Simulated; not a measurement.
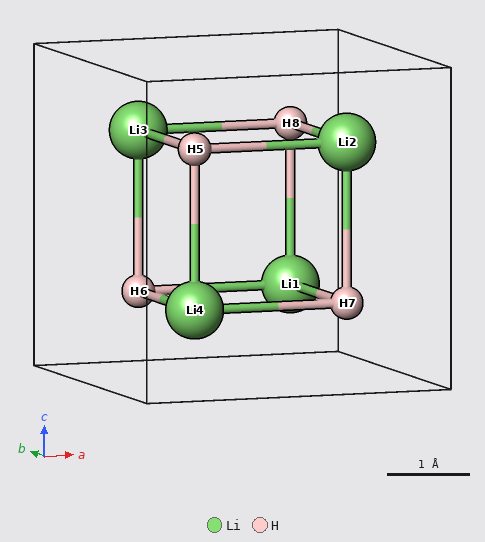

Fig. 1: The structure as given in the input (ball-and-stick view of the cell of the calculation, seen slightly off an axis; atoms are numbered from 1 in the order of the input). An atom can appear more than once, as a periodic image. Near neighbours in the periodic cell (some may lie outside the picture): Li has 6 H at 2.00 Å; H has 6 Li at 2.00 Å.

# Run report: LiH, band-structure calculation

The run: band-structure calculation of LiH (8 atoms in the cell). Method and program: DFT, r2SCAN+rVV10, plane waves, PAW, no spin polarisation.

The structure was built on a prototype by a generator. The geometry comes from this level: r2scan-rvv10. Figures and captions count atoms from 1; the log counts them from 0 in places.

### Input
```yaml
crystal:
  lattice:
    - [3.9985293438, 0.0, 0.0]
    - [0.0, 3.9985293438, 0.0]
    - [0.0, 0.0, 3.9985293438]
  atoms:
    - { symbol: Li, position: [0.7501347671, 0.7498652329, 0.2501347671] }
    - { symbol: Li, position: [0.7498652329, 0.2501347671, 0.7501347671] }
    - { symbol: Li, position: [0.2501347671, 0.7501347671, 0.7498652329] }
    - { symbol: Li, position: [0.2498652329, 0.2498652329, 0.2498652329] }
    - { symbol: H, position: [0.2498219698, 0.2501780302, 0.7498219698] }
    - { symbol: H, position: [0.2501780302, 0.7498219698, 0.2498219698] }
    - { symbol: H, position: [0.7498219698, 0.2498219698, 0.2501780302] }
    - { symbol: H, position: [0.7501780302, 0.7501780302, 0.7501780302] }
kpoints:
  mp_grid: { grid: [8, 8, 8] }
  band_path:
    path:
      - [0.0, 0.0, 0.0]
      - [0.0, 0.5, 0.0]
      - [0.5, 0.5, 0.0]
      - [0.5, 0.5, 0.5]
      - [0.5, 0.0, 0.0]
    npoints: 1
hamiltonian:
  xc: r2scan
  dispersion: rvv10
scf:
  occupations: { method: fermi_dirac, width: 0.03 }
  n_extra_bands: 6
output:
  forces: true
  stress: true
  eigenvalues: true
  write_density: true
  write_potential: true
  elf: true
  volumetric_format: npy
```

Machine: 4 threads of Arm Neoverse V1, 24 GiB of memory available, shared host.

Command:
```bash
dft run input.yaml --threads 4 --pin off --max-ram 4608MiB --backend cpu --events-out ev --progress --plain --runs-dir out
```

### What the program printed
```
scf.n_extra_bands = 6 over 8 filled bands (N_el = 16.0): the run solves 14 bands
Engine: dft, aarch64-unknown-linux-gnu
Pseudopotentials: kind: paw
Pseudopotential: Li, paw, valence charge 3, recommended cutoff 500 eV (meta_gga), Li.paw
Pseudopotential: H, paw, valence charge 1, recommended cutoff 500 eV (meta_gga), H.paw
Functional definition: r2SCAN+rVV10
  parameter k0 = 0.174
  parameter k1 = 0.065
  parameter a1 = 4.9479
  exchange = r2scan_x(k0 = k0, k1 = k1, a1 = a1)
  correlation = r2scan_c + rvv10(11.95, 0.0093)
Crystal: 8 atoms, lattice volume = 63.929 Å³
Basis set: ecut = 500 eV, 1647 PW (Γ), exchange–correlation on 144×144×144 points (64 copies of the dense FFT grid, shifted against one another)
Bands: 14, of which v1, the nominal top of the filled ones, is band 8 counted from 1 (7 counted from 0)
Symmetry: 12 space group operations
Space group: P213 (ITA 198), of the structure as read, at distance tolerance 4.0e-5 Å
k-points: 45 of 512 (time reversal used)
Non-local potential: Li, projectors of the file, l = 0: 3, l = 1: 2, l = 2: 1
Non-local potential: H, projectors of the file, l = 0: 2, l = 1: 1
PAW form: soft (Blöchl's): semilocal exchange-correlation on the pseudo side does not see the compensation charge
rVV10 density: all electrons in the spheres
PAW one-centre angular grid: Li, 302 points (default); XC on 327 of its mesh's 2665 points in the sphere
PAW one-centre angular grid: H, 302 points (default); XC on 160 Gauss nodes
Initial density: superposition of atomic densities (neutral atoms: chi_scale 0, normalization atom), corrected by the library's trained network
Initial wavefunctions: pseudopotential atomic-orbital guess
Functional: x = r2scan, c = r2scan + rvv10(b = 11.95, C = 0.0093); τ floored in thin density (d = 2e-4 eV/Å³)
SCF iter   1: F=—  HF=-887.460867 eV  |F-HF|=—  |Δ(HF+E_count)|=         —  Δρ=2.96e-3  dr2=3.35e-3  dr2_τ=8.44e-3  ethr=1.77e-3  ⟨swp⟩=4.9  Hψ=3046  notcnv=0
preconditioner: auto → none  [insulator: Δε(μ)=3.296 eV  Ē_g=10.152 eV  σ=0.030 eV  W_gap=1.00  n_scr=6 (ndim 8)  ℏωp=13.1 eV  f_vac=0.000  D(μ)=0.00/eV (n_scr^D=0)  ε∞_Penn≈2.7]
SCF iter   2: F=—  HF=-887.615247 eV  |F-HF|=—  |Δ(HF+E_count)|=   1.54e-1  Δρ=2.87e-3  dr2=5.23e-3  dr2_τ=4.06e-5  ethr=2.10e-5  ⟨swp⟩=2.5  Hψ=1593  notcnv=0  defer=75
SCF iter   3: F=—  HF=-887.616987 eV  |F-HF|=—  |Δ(HF+E_count)|=   1.74e-3  Δρ=6.55e-4  dr2=2.40e-4  dr2_τ=5.78e-6  ethr=2.10e-5  ⟨swp⟩=2.0  Hψ=922  notcnv=0  defer=75
SCF iter   4: F=—  HF=-887.617241 eV  |F-HF|=—  |Δ(HF+E_count)|=   2.54e-4  Δρ=7.81e-5  dr2=1.32e-6  dr2_τ=1.83e-7  ethr=1.50e-6  ⟨swp⟩=2.0  Hψ=735  notcnv=0  defer=75
SCF iter   5: F=—  HF=-887.617247 eV  |F-HF|=—  |Δ(HF+E_count)|=   6.12e-6  Δρ=8.40e-7  dr2=1.07e-10  dr2_τ=6.22e-11  ethr=8.26e-9  ⟨swp⟩=2.0  Hψ=735  notcnv=0  defer=75
SCF iter   6: F=-887.617247 eV  HF=-887.617247 eV  |F-HF|=3.80e-11  |Δ(HF+E_count)|=   1.99e-9  Δρ=6.47e-7  dr2=2.71e-10  dr2_τ=1.70e-12  ethr=1.00e-12  ⟨swp⟩=7.3  Hψ=3151  notcnv=0
SCF 1 converged in 6 iterations: F = -887.617247 eV  dr2 = 2.71e-10
  greatest PAW one-centre occupation: 0.999 electrons in one spin orbital (limit 2), on the Li atom at site 3 (counted from 0), in its partial waves of l = 0
```

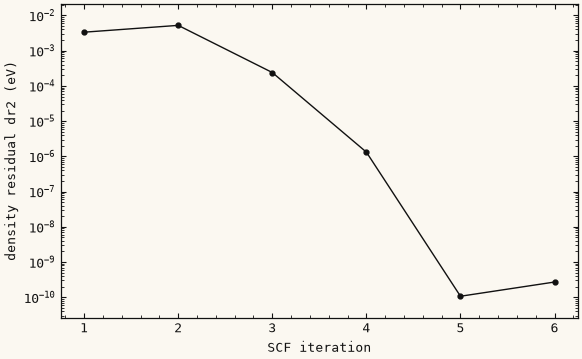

Fig. 2: Convergence of the self-consistent field: density residual dr2 against the SCF iteration. The residual comes down, with one marked jump up, by a factor of about 2.5, at step 6.

```
NSCF: frozen V_eff on 5 k-points
SCF converged after 6 iterations
Free energy (F): -887.617247 eV
Harris-Foulkes:  -887.617247 eV  (|F-HF|=3.80e-11)
Internal energy: -887.617247 eV  (E = F + TS)
E sigma→0 (E₀):  -887.617247 eV
Fermi energy:    2.297906 eV
--- Per-component energies (eV) ---
  E_band       = -374.912183
  E_kinetic    = 145.177230
  E_local      = -498.329723  (includes V_loc(G=0)·N_el)
  E_nonlocal   = -127.067788
  E_hartree    = 139.421140
  E_xc         = -80.024833
  E_vxc        = -112.481138  (∫ρ·V_xc dr)
  E_paw        = -89.475827  (= ΣΔE_a)
  E_vpaw       = -66.615031  (= ΣTr[D̂ρ^β])
  E_aug_tail   = -0.001472  (compensation charges beyond the density's cutoff)
  E_vtau       = 5.563467  (kinetic-family band-sum trace: ∫τ·v_τ [+ j·A + Jᵃ·Aᵃ] dr)
  E_ewald      = -377.315975
  E_smearing   = -0.000000  (= −TS)
  E_closure    = 0.000000  (closes the sum)
  Σ components = -887.617247   (vs F -887.617247, Δ=0.00e0)
--- Forces (eV/Å), atoms counted from 1 ---
  atom   1  Li    -0.00119102     0.00119102    -0.00119102
  atom   2  Li     0.00119102    -0.00119102    -0.00119102
  atom   3  Li    -0.00119102    -0.00119102     0.00119102
  atom   4  Li     0.00119102     0.00119102     0.00119102
  atom   5  H      0.00169334    -0.00169334     0.00169334
  atom   6  H     -0.00169334     0.00169334     0.00169334
  atom   7  H      0.00169334     0.00169334    -0.00169334
  atom   8  H     -0.00169334    -0.00169334    -0.00169334
  max |Σ_I F_I| component: 4.34e-19 eV/Å
--- Stress (GPa, compression-positive) ---
       -0.011951      -0.000000       0.000000
       -0.000000      -0.011951       0.000000
        0.000000       0.000000      -0.011951
  P = ⅓ Tr σ = -0.0120 GPa (-0.120 kbar)
--- Band table (eV; the first three rows and the last of 45) ---
  k-point 0: bands = ["-45.0479", "-44.9874", "-44.9874", "-44.9874", "-5.0846", "0.4892", "0.4892", "0.4892", "4.0785", "4.0785", "4.0785", "12.2256", "12.2256", "12.2256"]
  k-point 1: bands = ["-45.0455", "-44.9896", "-44.9873", "-44.9873", "-4.9865", "-0.2089", "0.4554", "0.4554", "4.2285", "4.2285", "5.0372", "11.1070", "11.1070", "12.3656"]
  k-point 2: bands = ["-45.0388", "-44.9961", "-44.9872", "-44.9872", "-4.6898", "-1.4153", "0.3758", "0.3758", "4.6778", "4.6778", "7.0077", "9.3740", "9.3740", "12.7121"]
  k-point 44: bands = ["-45.0014", "-45.0014", "-45.0014", "-45.0014", "-2.1448", "-2.1448", "-2.1448", "-2.1448", "6.0054", "6.0054", "6.0054", "6.0054", "15.4497", "15.4497"]
```

### File bands.tsv
```
# k_distance	band_0	band_1	band_2	band_3	band_4	band_5	band_6	band_7	band_8	band_9	band_10	band_11	band_12	band_13
# fermi_ev = 2.297906
# lock_threshold_ev = 1e-6
# [0, 0, 0] at k_distance = 0.000000
# [0, 0.5, 0] at k_distance = 0.785687
# [0.5, 0.5, 0] at k_distance = 1.571374
# [0.5, 0.5, 0.5] at k_distance = 2.357061
# [0.5, 0, 0] at k_distance = 3.468190
# levels_relative_to = fermi_ev
# free_energy_ev = -887.617247
# largest_residual_norms_ev = 9.851e-5 1.161e-4 1.080e-4 1.156e-4 4.697e-4 5.332e-4 1.311e-4 1.434e-4 2.480e-4 5.907e-4 8.385e-4 4.629e-4 1.548e-3 1.850e-3
0.000000	-47.345774	-47.285297	-47.285297	-47.285297	-7.382465	-1.808747	-1.808747	-1.808747	1.780607	1.780607	1.780607	9.927706	9.927707	9.927714
0.785687	-47.315165	-47.315165	-47.284937	-47.284937	-5.770188	-5.770188	-2.030638	-2.030638	4.167645	4.167645	4.167647	4.167647	9.496989	9.496989
1.571374	-47.299709	-47.299709	-47.299630	-47.299630	-4.492405	-4.492405	-4.488019	-4.488019	6.548821	6.548821	6.550312	6.550312	7.217576	7.217576
2.357061	-47.299269	-47.299269	-47.299269	-47.299269	-4.442666	-4.442666	-4.442666	-4.442666	3.707456	3.707456	3.707456	3.707456	13.151813	13.151813
3.468190	-47.315165	-47.315165	-47.284937	-47.284937	-5.770188	-5.770188	-2.030638	-2.030638	4.167645	4.167645	4.167647	4.167647	9.496989	9.496989
```

### File rho_z.tsv
```
# z_ang	rho[e/angstrom^3]
# format = dft-planar-average/11
# lattice	3.998529344	0.000000000	0.000000000
# lattice	0.000000000	3.998529344	0.000000000
# lattice	0.000000000	0.000000000	3.998529344
# sites	8
# site	3	2.999435878	2.998358138	1.000171206
# site	3	2.998358138	1.000171206	2.999435878
# site	3	1.000171206	2.999435878	2.998358138
# site	3	0.999093466	0.999093466	0.999093466
# site	1	0.998920477	1.000344195	2.998185149
# site	1	1.000344195	2.998185149	0.998920477
# site	1	2.998185149	0.998920477	1.000344195
# site	1	2.999608867	2.999608867	2.999608867
0.000000	7.611117e-2
0.111070	7.841844e-2
0.222141	8.581106e-2
0.333211	9.953486e-2
0.444281	1.277006e-1
0.555351	1.898277e-1
0.666422	3.005641e-1
0.777492	4.452280e-1
0.888562	5.741104e-1
0.999632	6.264655e-1
1.110703	5.741104e-1
1.221773	4.452280e-1
1.332843	3.005641e-1
1.443913	1.898277e-1
1.554984	1.277006e-1
1.666054	9.953486e-2
1.777124	8.581106e-2
1.888194	7.841844e-2
1.999265	7.611117e-2
2.110335	7.841844e-2
2.221405	8.581106e-2
2.332475	9.953486e-2
2.443546	1.277006e-1
2.554616	1.898277e-1
2.665686	3.005641e-1
2.776756	4.452280e-1
2.887827	5.741104e-1
2.998897	6.264655e-1
3.109967	5.741104e-1
3.221038	4.452280e-1
3.332108	3.005641e-1
3.443178	1.898277e-1
3.554248	1.277006e-1
3.665319	9.953486e-2
3.776389	8.581106e-2
3.887459	7.841844e-2
```

### File v_z.tsv
```
# z_ang	v_es[eV]	v_tot[eV]
# format = dft-planar-average/11
# xc	r2scan
# density_cutoff_ev	2500
# datasets	Li=:simpson_from_first_knot:soft	H=:simpson_from_first_knot:soft
# lattice	3.998529344	0.000000000	0.000000000
# lattice	0.000000000	3.998529344	0.000000000
# lattice	0.000000000	0.000000000	3.998529344
# sites	8
# site	3	2.999435878	2.998358138	1.000171206
# site	3	2.998358138	1.000171206	2.999435878
# site	3	1.000171206	2.999435878	2.998358138
# site	3	0.999093466	0.999093466	0.999093466
# site	1	0.998920477	1.000344195	2.998185149
# site	1	1.000344195	2.998185149	0.998920477
# site	1	2.998185149	0.998920477	1.000344195
# site	1	2.999608867	2.999608867	2.999608867
0.000000	3.354559e0	-3.119909e0
0.111070	3.287998e0	-3.552258e0
0.222141	3.053931e0	-4.213858e0
0.333211	2.495023e0	-5.115737e0
0.444281	1.566813e0	-6.284581e0
0.555351	4.158662e-1	-7.974639e0
0.666422	-1.060668e0	-1.024354e1
0.777492	-2.659542e0	-1.239387e1
0.888562	-3.907704e0	-1.406642e1
0.999632	-4.417135e0	-1.466144e1
1.110703	-3.907704e0	-1.406642e1
1.221773	-2.659542e0	-1.239387e1
1.332843	-1.060668e0	-1.024354e1
1.443913	4.158662e-1	-7.974639e0
1.554984	1.566813e0	-6.284581e0
1.666054	2.495023e0	-5.115737e0
1.777124	3.053931e0	-4.213858e0
1.888194	3.287998e0	-3.552258e0
1.999265	3.354559e0	-3.119909e0
2.110335	3.287998e0	-3.552258e0
2.221405	3.053931e0	-4.213858e0
2.332475	2.495023e0	-5.115737e0
2.443546	1.566813e0	-6.284581e0
2.554616	4.158662e-1	-7.974639e0
2.665686	-1.060668e0	-1.024354e1
2.776756	-2.659542e0	-1.239387e1
2.887827	-3.907704e0	-1.406642e1
2.998897	-4.417135e0	-1.466144e1
3.109967	-3.907704e0	-1.406642e1
3.221038	-2.659542e0	-1.239387e1
3.332108	-1.060668e0	-1.024354e1
3.443178	4.158662e-1	-7.974639e0
3.554248	1.566813e0	-6.284581e0
3.665319	2.495023e0	-5.115737e0
3.776389	3.053931e0	-4.213858e0
3.887459	3.287998e0	-3.552258e0
```

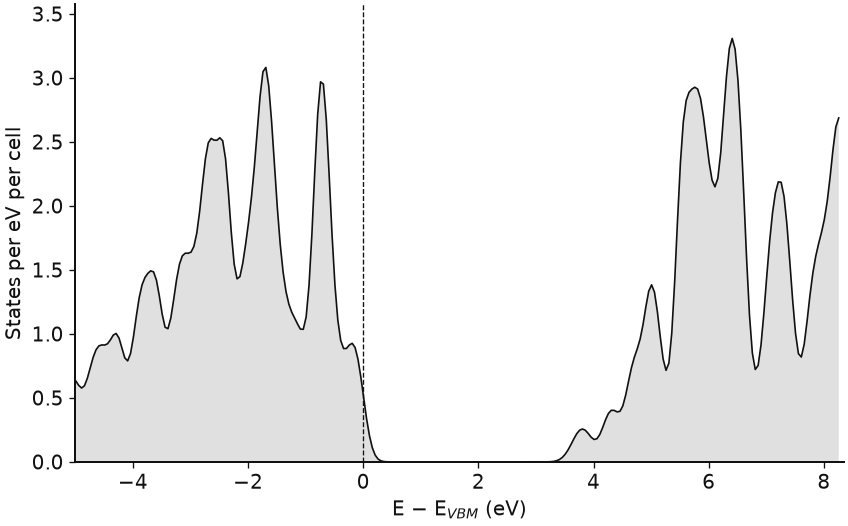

Fig. 3: Density of states (the curve is built from the levels of the k mesh with Gaussians 0.3 eV wide, which also blur the band edges), with energies from the valence-band top. There is a gap of 3.59 eV on the k-point mesh. Small ripples come from the finite k-point mesh.

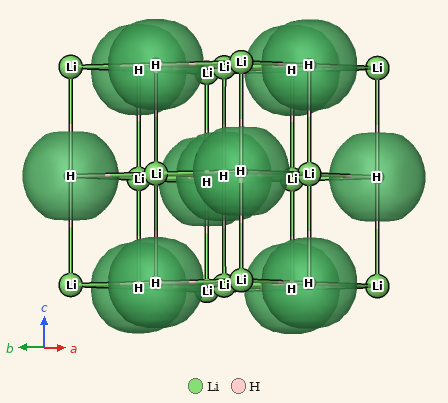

Fig. 4: Isosurface of the ELF at 0.9 (green), seen at an oblique angle. Only the valence region is drawn (cores and ρ < 0.01 e/Å³ removed). Sticks mark near contacts. The outline is the cell set on symmetry axes. Values along some short contacts: Li–H (2.00 Å): the ELF climbs to about 1 towards the hydrogen, as it does in any bond to H. The plotted fields are those of the smooth pseudo-waves, so they aren't physical inside the PAW spheres.

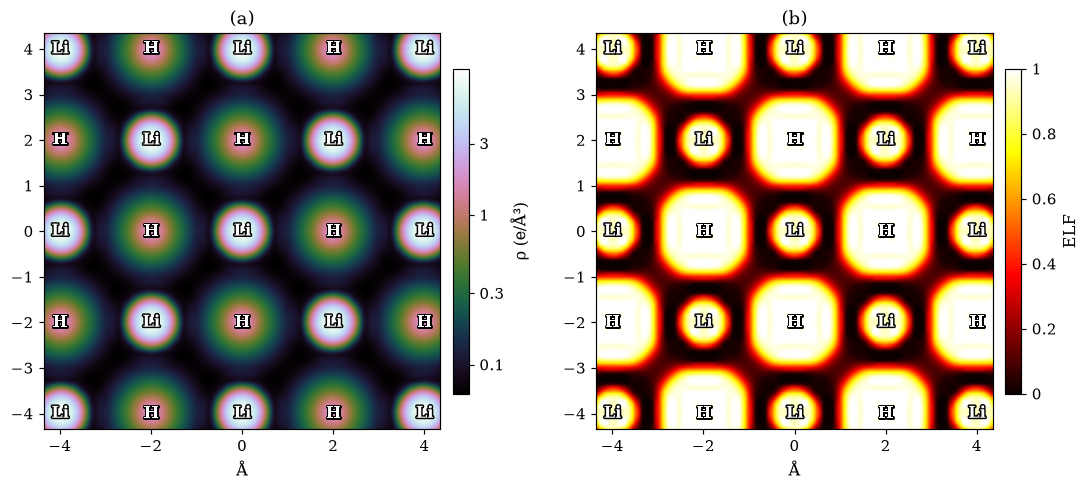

Fig. 5: (a) valence pseudo-density; (b) electron localisation function on the (010) plane of the conventional cell. Li–H (2.00 Å): ρ at the midpoint is about 0.13 e/Å³; the ELF climbs to about 1 towards the hydrogen. Away from the nuclei the density in this plane falls to 0.06 e/Å³ at its lowest. The strong features right at Li lie inside the PAW spheres (semicore, d or f shells) and say nothing about bonding.

### Key numbers

- outcome: converged
- space group (tolerance 0.01 Å): Fm-3m (225)
- electrons treated: 16
- free energy: −887.6172 eV
- Fermi energy: 2.298 eV
- gap on the k-point mesh: 3.59 eV
- pressure: −0.01 GPa
- largest force (length of the vector): 0.003 eV/Å
- wall time: 4.7 s (CPU time 17 s)
- peak memory: 0.44 GiB
